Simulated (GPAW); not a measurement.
# CuO (F-43m) in GPAW: settings compared

Aim: see how the results for CuO move with the level of theory and the settings. Levels: r2SCAN+U, PBEsol+U. Tasks: single point.

Program: GPAW 26.7.0. These are calculated values, not measurements. Logs are shortened: lines on timing, memory, paths and dates and some standing lists are left out, and cuts for length are marked. The log counts tension as positive stress, the text compression.

### 1 The structure

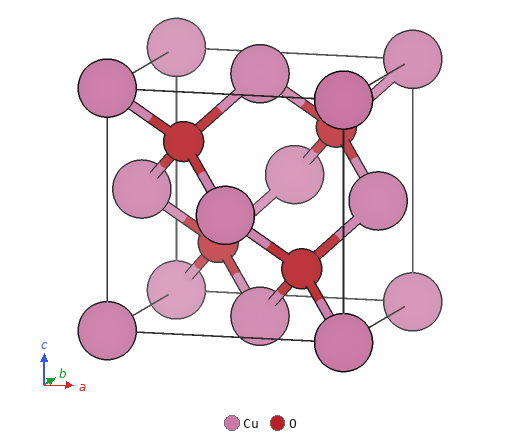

The structure, seen slightly off an axis (copper pink, oxygen red).

Measurements of this composition are mostly on another form, of space group No. 15.

### 2 Single point, r2SCAN+U, collinear spin, ferromagnetic start

The input, run.py:

```python
from ase.dft.bandgap import bandgap
from ase.io import read, write
from ase.units import Bohr, GPa
from gpaw import GPAW, PW
from gpaw.elf import elf_from_dft_calculation

atoms = read('POSCAR')
atoms.set_initial_magnetic_moments([0.6, 0.0])

calc = GPAW(mode=PW(800),
            xc='MGGA_X_R2SCAN+MGGA_C_R2SCAN',
            kpts={'size': (7, 7, 7), 'gamma': True},
            occupations={'name': 'methfessel-paxton', 'order': 0, 'width': 0.05},
            setups={'Cu': ':d,6.0'},
            nbands=19,
            convergence={'density': 1e-05, 'energy': 1e-05},
            maxiter=150,
            txt='gpaw.txt')
atoms.calc = calc
energy = atoms.get_potential_energy()
forces = atoms.get_forces()
stress = atoms.get_stress()
calc.write('gs.gpw')
write('result.traj', atoms)
print(f'Energy: {energy:.6f} eV')
print('Forces (eV/A):')
print(forces.round(4))
print('Stress (GPa):', (stress / GPa).round(3))
print('Moments:', calc.get_magnetic_moments().round(3))
print('Fermi level:', round(calc.get_fermi_level(), 4), 'eV')
print(f'Gap: {bandgap(calc)[0]:.4f} eV, direct: {bandgap(calc, direct=True)[0]:.4f} eV')

# fields on the real-space grid
write('density.cube', atoms, data=calc.get_pseudo_density() * Bohr**3)
write('potential.cube', atoms, data=calc.get_electrostatic_potential())
write('spin.cube', atoms, data=(calc.get_pseudo_density(spin=0) - calc.get_pseudo_density(spin=1)) * Bohr**3)
write('elf.cube', atoms, data=elf_from_dft_calculation(calc).data)
```

The input, POSCAR:

```
CuO
1.0
    0.0000000000      2.3272527300      2.3272527300
    2.3272527300      0.0000000000      2.3272527300
    2.3272527300      2.3272527300      0.0000000000
Cu O
1 1
Direct
    0.0000000000      0.0000000000      0.0000000000
    0.2500000000      0.2500000000      0.2500000000
```

Potentials or basis: GPAW PAW data sets (gpaw-data 1.2.1), pw.

Run with:

```bash
> OMP_NUM_THREADS=1 python run.py
```

gpaw.txt:

```text
__  _  _
 | _ |_)|_||  |
 |__||  | ||/\| - 26.7.0

Input parameters:
  mode=PW(ecut=800.0),
  convergence={'density': 1e-05, 'energy': 1e-05},
  kpts=MonkhorstPack(size=(7, 7, 7), gamma=True),
  maxiter=150,
  nbands=19,
  occupations=Occupations(name='methfessel-paxton', order=0, width=0.05),
  setups={'Cu': ':d,6.0'},
  xc=XC(name='MGGA_X_R2SCAN+MGGA_C_R2SCAN')

Diagonalizing LCAO Hamiltonian
Converting LCAO to pw mode

           O

       Cu

Atoms  # Å, Bohr magnetons
|   | symbol |        x |        y |        z |    initial magnetic moments |
|---|--------|----------|----------|----------|-----------------------------|
| 0 |     Cu | 0.000000 | 0.000000 | 0.000000 | ( 0.0000,  0.0000,  0.6000) |
| 1 |      O | 1.163626 | 1.163626 | 1.163626 | ( 0.0000,  0.0000,  0.0000) |

Unit cell  # Å
| periodic |        x |        y |        z |  lengths |    angles |
|----------|----------|----------|----------|----------|-----------|
|      yes | 0.000000 | 2.327253 | 2.327253 | 3.291232 | 60.000000 |
|      yes | 2.327253 | 0.000000 | 2.327253 | 3.291232 | 60.000000 |
|      yes | 2.327253 | 2.327253 | 0.000000 | 3.291232 | 60.000000 |

Number of symmetries: 24
Symmetry operations  # r_c * U_cc + t_c -> r_c
|    | kind |            matrix            |
|----|------|------------------------------|
|  0 |  E   |  1, 0, 0,  0, 1, 0,  0, 0, 1 |
|  1 |  σ   |  1, 0, 0,  0, 0, 1,  0, 1, 0 |
|  2 |  σ   |  1, 0,-1,  0, 1,-1,  0, 0,-1 |
|  3 |  C3  |  1, 0,-1,  0, 0,-1,  0, 1,-1 |
|  4 |  C3  |  1,-1, 0,  0,-1, 1,  0,-1, 0 |
|  5 |  σ   |  1,-1, 0,  0,-1, 0,  0,-1, 1 |
|  6 |  σ   |  0, 1, 0,  1, 0, 0,  0, 0, 1 |
|  7 |  C3  |  0, 1, 0,  0, 0, 1,  1, 0, 0 |
|  8 |  C2  |  0, 1,-1,  1, 0,-1,  0, 0,-1 |
|  9 |  S4  |  0, 1,-1,  0, 0,-1,  1, 0,-1 |
| 10 |  C3  |  0, 0, 1,  1, 0, 0,  0, 1, 0 |
| 11 |  σ   |  0, 0, 1,  0, 1, 0,  1, 0, 0 |
| 12 |  S4  |  0, 0,-1,  1, 0,-1,  0, 1,-1 |
| 13 |  C3  |  0, 0,-1,  0, 1,-1,  1, 0,-1 |
| 14 |  S4  |  0,-1, 1,  1,-1, 0,  0,-1, 0 |
| 15 |  C2  |  0,-1, 1,  0,-1, 0,  1,-1, 0 |
| 16 |  C3  |  0,-1, 0,  1,-1, 0,  0,-1, 1 |
| 17 |  S4  |  0,-1, 0,  0,-1, 1,  1,-1, 0 |
| 18 |  S4  | -1, 1, 0, -1, 0, 1, -1, 0, 0 |
| 19 |  C3  | -1, 1, 0, -1, 0, 0, -1, 0, 1 |
| 20 |  C3  | -1, 0, 1, -1, 1, 0, -1, 0, 0 |
| 21 |  S4  | -1, 0, 1, -1, 0, 0, -1, 1, 0 |
| 22 |  σ   | -1, 0, 0, -1, 1, 0, -1, 0, 1 |
| 23 |  C2  | -1, 0, 0, -1, 0, 1, -1, 1, 0 |

BZ-sampling:
  Number of BZ points: 343
  Number of IBZ points: 20

  Monkhorst-Pack size: [7, 7, 7]
  Monkhorst-Pack shift: [0, 0, 0]

K-points  # in reciprocal-cell coordinates
|     |                                coordinates |     weight |
|-----|--------------------------------------------|------------|
|   0 | (  0.00000000,   0.00000000,   0.00000000) | 0.00291545 |
|   1 | (  0.14285714,   0.14285714,   0.00000000) | 0.01749271 |
|   2 | (  0.14285714,   0.14285714,   0.14285714) | 0.02332362 |
|   3 | (  0.28571429,   0.14285714,   0.14285714) | 0.03498542 |
|   4 | (  0.28571429,   0.28571429,   0.00000000) | 0.01749271 |
|   5 | (  0.28571429,   0.28571429,   0.14285714) | 0.06997085 |
|   6 | (  0.28571429,   0.28571429,   0.28571429) | 0.02332362 |
|   7 | (  0.42857143,  -0.28571429,  -0.28571429) | 0.03498542 |
|   8 | (  0.42857143,   0.28571429,  -0.42857143) | 0.13994169 |
|   9 | (  0.42857143,   0.28571429,  -0.28571429) | 0.06997085 |
| ... |                                            |            |
|  19 | (  0.42857143,   0.42857143,   0.42857143) | 0.02332362 |

Plane wave coefficients: 1313
Cutoff: 800.0 eV

Spin-components: 2 (collinear spins)
Bands:           19
Projectors:      11
Spin-degeneracy: 1
Datatype:        complex128

Parallelization:
  kpt:    1
  domain: 1
  band:   1

Density:
  Valence electrons: 17.0
  Components: 2
  Grid points: [24 24 24]
  Charge: 0.0  # |e|

Potential:
  Grid points: [24 24 24]

species:
  Cu:
    name:    Copper
    Z:       29.0
    valence: 11
    core:    18
    charge:  0.0  # [|e|]
    Hubbard: {U: 6.0,  # eV
              l: 2,
              scale: True}
    compensation charges:
      type: gauss
      rc: 0.33  # [Å]
      lmax: 2
    cutoffs:
      filter: 2.06  # [Å]
      core: 2.43  # [Å]
    projectors
    | kind |    occ | energy [eV] | rcut [Å] |
    |------|--------|-------------|----------|
    |   4s |  1.000 |      -4.609 |    1.164 |
    |   4p |  0.000 |      -0.698 |    1.164 |
    |   3d | 10.000 |      -5.039 |    1.058 |
    |    s |        |      22.603 |    1.164 |
    |    p |        |      26.513 |    1.164 |
    |    d |        |      22.172 |    1.058 |

    Using partial waves for Cu as LCAO basis

  O:
    name:    Oxygen
    Z:       8.0
    valence: 6
    core:    2
    charge:  0.0  # [|e|]
    compensation charges:
      type: gauss
      rc: 0.21  # [Å]
      lmax: 2
    cutoffs:
      filter: 1.17  # [Å]
      core: 0.83  # [Å]
    projectors
    | kind |    occ | energy [eV] | rcut [Å] |
    |------|--------|-------------|----------|
    |   2s |  2.000 |     -23.961 |    0.688 |
    |   2p |  4.000 |      -9.029 |    0.598 |
    |    s |        |       3.251 |    0.688 |
    |    p |        |      18.182 |    0.598 |
    |    d |        |       0.000 |    0.619 |

    Using partial waves for O as LCAO basis

Reference energy: -47062.304142  # eV

eigensolver:
  PPCG
  Converge bands: occupied
  niter=2

density mixing:
  MSR1-Mixer
  Pratt-step length: 0.05
  Maximum mixing coefficient: 0.75
  Old densities: 10
  SVD Regularization: 0.005
  Good broyden scale: 1.0
  Trust region scale: 1.0
  Backstep threshold: 4.0
  History deletion threshold: 6.0
  Fourier metric: weight=20.0, sigma=0.015

occupation numbers:
  Methfessel-Paxton:
    width: 0.0500  # eV
    order: 0

poisson solver:
  ecut: 6400.0  # eV

xc functional:
  name: MGGA_X_R2SCAN+MGGA_C_R2SCAN with 2 nearest neighbor stencil

convergence criteria:
- Maximum integral of absolute [dens]ity change: 1e-05 electrons / valence electron
- Maximum [total energy] change in last 3 cyles: 1e-05 eV / valence electron
- Maximum integral of absolute [eigenst]ate change: 4e-08 eV^2 / valence electron
maximum number of iterations: 150

SCF iterations
|iter     | |      energy | eigst |  dens |  magmom |
|---------|-|-------------|-------|-------|---------|
|iter:   1| |  -20.346802 | -0.14 |       |  +0.5919|
|iter:   2| |  -16.815579 | -1.17 | -0.86 |  +0.5667|
|iter:   3| |  -16.137158 | -1.09 | -0.92 |  +0.4515|
|iter:   4| |  -16.204921 | -2.59 | -1.30 |  +0.3912|
|iter:   5| |  -16.256019 | -2.62 | -1.40 |  +0.2291|
|iter:   6| |  -16.268159 | -3.05 | -1.75 |  +0.1416|
|iter:   7| |  -16.270691 | -3.99 | -2.25 |  +0.1519|
|iter:   8| |  -16.298194 | -3.18 | -2.25 |  +0.2567|
|iter:   9| |  -16.265901 | -3.13 | -1.64 |  +0.1050|
|iter:  10| |  -16.270763 | -3.57 | -2.14 |  +0.1466|
|iter:  11| |  -16.271560 | -4.48 | -2.19 |  +0.2238|
|iter:  12| |  -16.269694 | -4.26 | -1.96 |  +0.1357|
|iter:  13| |  -16.267859 | -4.74 | -2.25 |  +0.0547|
|iter:  14| |  -16.267959 | -4.75 | -2.61 |  +0.0133|
|iter:  15| |  -16.268368 | -4.47 | -2.84 |  -0.0053|
|iter:  16| |  -16.268413 | -5.20 | -3.51 |  -0.0086|
|iter:  17| |  -16.268419c| -6.15 | -3.79 |  -0.0063|
|iter:  18| |  -16.268422c| -6.62 | -3.96 |  -0.0044|
|iter:  19| |  -16.268423c| -8.05c| -4.23 |  -0.0041|
|iter:  20| |  -16.268423c| -8.26c| -4.32 |  -0.0031|
|iter:  21| |  -16.268423c| -7.94c| -4.32 |  -0.0032|
|iter:  22| |  -16.268423c| -8.20c| -4.35 |  -0.0029|
|iter:  23| |  -16.268424c| -8.27c| -4.45 |  -0.0025|
|iter:  24| |  -16.268424c| -8.15c| -4.52 |  -0.0017|
|iter:  25| |  -16.268424c| -8.44c| -4.59 |  -0.0009|
|iter:  26| |  -16.268425c| -8.54c| -4.75 |  -0.0002|
|iter:  27| |  -16.268425c| -7.53c| -5.00c|  +0.0004|

Converged in 27 steps
Energy contributions relative to reference atoms: (reference = -47062.304142)

Energy contributions:
  Kinetic:          25.930301
  Coulomb:         -25.783158
  Zero:              0.154898
  External:          0.000000
  Xc:              -16.569592
  Entropy:          -0.001746
  Spinorbit:         0.000000
  ----------------------------
  Free energy:     -16.269298
  Extrapolated:    -16.268425

dipole moment: (-10.788332, -10.788332, -10.788332)  # |e|*Ang

Total magnetic moment: (0.000000, 0.000000, 0.000432)

Local magnetic moments
|        x |        y |        z |
|----------|----------|----------|
| 0.000000 | 0.000000 | 0.000275 |  # Cu   0
| 0.000000 | 0.000000 | 0.000098 |  # O    1

Fermi level: 2.641
Eigenvalues  # (at kpt = [0.000, 0.000, 0.000])
| band index |      eig [eV] | occ [0-1] |      eig [eV] | occ [0-1] |
|------------|---------------|-----------|---------------|-----------|
|          0 |       -16.132 |     1.000 |       -16.132 |     1.000 |
|          1 |        -1.891 |     1.000 |        -1.890 |     1.000 |
|          2 |        -1.891 |     1.000 |        -1.890 |     1.000 |
|          3 |        -1.891 |     1.000 |        -1.890 |     1.000 |
|          4 |        -0.220 |     1.000 |        -0.219 |     1.000 |
|          5 |        -0.220 |     1.000 |        -0.219 |     1.000 |
|          6 |         3.411 |     0.000 |         3.412 |     0.000 |
|          7 |         3.411 |     0.000 |         3.412 |     0.000 |
|          8 |         3.411 |     0.000 |         3.412 |     0.000 |
|          9 |         4.740 |     0.000 |         4.740 |     0.000 |
|         10 |        18.265 |     0.000 |        18.265 |     0.000 |
|         11 |        18.265 |     0.000 |        18.265 |     0.000 |
|         12 |        18.265 |     0.000 |        18.265 |     0.000 |
|         13 |        24.173 |     0.000 |        24.173 |     0.000 |
|        ... |               |           |               |           |
|         18 |        26.149 |     0.000 |        26.149 |     0.000 |

No gap
No difference between direct/indirect transitions

Forces  # eV/Ang
|        x |        y |        z |
|----------|----------|----------|
|  0.00000 | -0.00000 | -0.00000 |  # Cu   0
| -0.00000 | -0.00000 | -0.00000 |  # O    1

Stress tensor  # eV/Ang^3
|         x |         y |         z |
|-----------|-----------|-----------|
|  0.082714 |  0.000000 | -0.000000 |
|  0.000000 |  0.082714 | -0.000000 |
| -0.000000 | -0.000000 |  0.082714 |

# Writing to gs.gpw (mode='')
```

It took 3.6 min on 1 thread of Arm Neoverse V1, shared host; peak memory 0.27 GiB.

Results:

```
Free energy            : -16.2693 eV
Pressure               : -13.3 GPa
Band gap on the k mesh : none (metal or under the smearing width)
Net moment             : 0.00 μB per cell
```

Levels at points of the mesh, in eV from the Fermi level:
Spin up:
| k point | band 5 | band 6 | band 7 | band 8 | band 9 | band 10 | band 11 | band 12 | band 13 | band 14 |
| --- | --- | --- | --- | --- | --- | --- | --- | --- | --- | --- |
| (0.00, 0.00, 0.00) | -2.86 | -2.86 | 0.77 | 0.77 | 0.77 | 2.10 | 15.62 | 15.62 | 15.62 | 21.53 |
Spin down:
```csv
k point,band 5,band 6,band 7,band 8,band 9,band 10,band 11,band 12,band 13,band 14
"(0.00, 0.00, 0.00)",-2.86,-2.86,0.77,0.77,0.77,2.10,15.62,15.62,15.62,21.53
```

Axes a, b and c in the maps are those of the conventional cell.

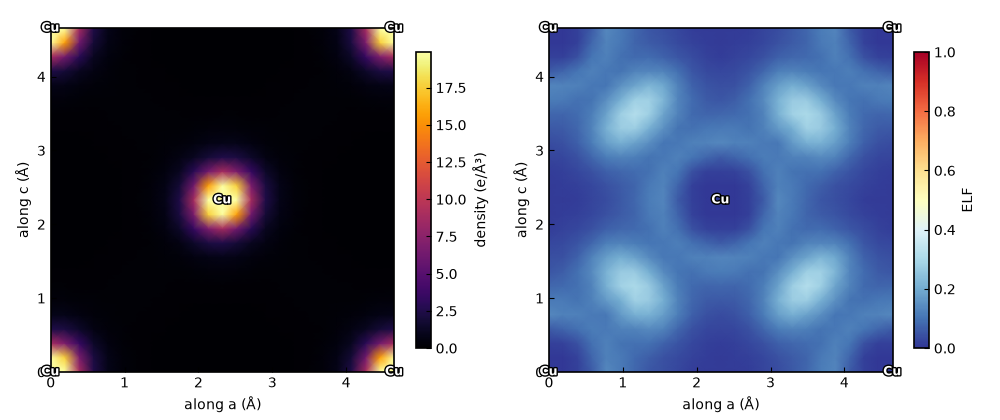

Density (left) and ELF (right) in the ac plane at y = 0.000 (fractional), which holds Cu. Only atoms in the plane are labelled; the density scale stops at 19.89 e/Å³. Both are smooth PAW fields of the valence electrons: close to the nuclei they are not physical.

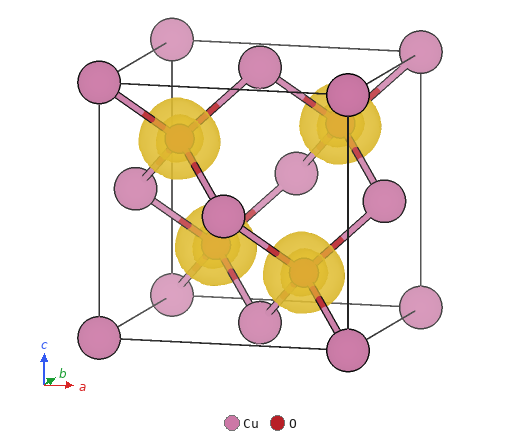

Surface of ELF = 0.78, just under the lower of the main maxima, in one cell; it is cut at the cell's faces.

Maxima of ELF: 0.84 in the shell around O, 0.6 Å from O.

Caveat: the PAW data sets were made with another functional, which shifts forces and pressure a little.

(Continued in part 2 of 2.)
